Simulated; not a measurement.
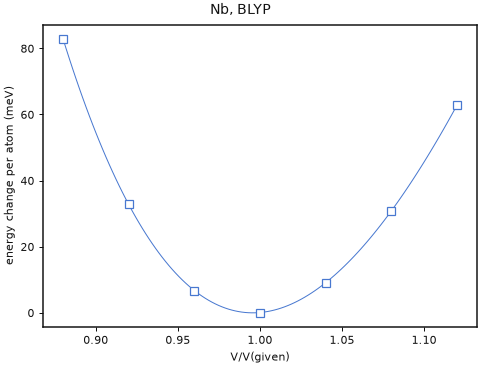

The figure shows the energy change per atom against V/V(given) for Nb, space group Fd-3m (No. 227).

Cell as given: a = 4.274 Å, b = 4.274 Å, c = 4.274 Å, α = 60.00°, β = 60.00°, γ = 60.00°; 2 atoms.

How it was computed, with an electronic-structure code: plane-wave DFT, scalar-relativistic PAW made under PBE with cores redone for the functional, no dispersion; the given relaxed cell is scaled uniformly, energy at zero smearing counts from the unscaled cell, pressure at the given Fermi-Dirac smearing is positive in compression. Level: BLYP, no spin polarisation.

| setting | value |
| --- | --- |
| wave cutoff | 420 eV |
| smearing width | 0.1 eV |
| k mesh | 10×10×10 |

V(given) is 27.59 Å³/atom.

Give the values behind the plot as a table.

```json
{"V/V(given)": "0.88", "energy change per atom (meV)": "83.00"}
{"V/V(given)": "0.92", "energy change per atom (meV)": "32.94"}
{"V/V(given)": "0.96", "energy change per atom (meV)": "6.69"}
{"V/V(given)": "1.00", "energy change per atom (meV)": "0.00"}
{"V/V(given)": "1.04", "energy change per atom (meV)": "9.11"}
{"V/V(given)": "1.08", "energy change per atom (meV)": "30.86"}
{"V/V(given)": "1.12", "energy change per atom (meV)": "62.76"}
```

Time and hardware: 7 timed runs behind this (BLYP equation of state; inputs of 2 atoms) needed 1.6 to 2.7 s of wall time each (median 1.8 s), on 2 threads (processor not recorded). The program was a development build.
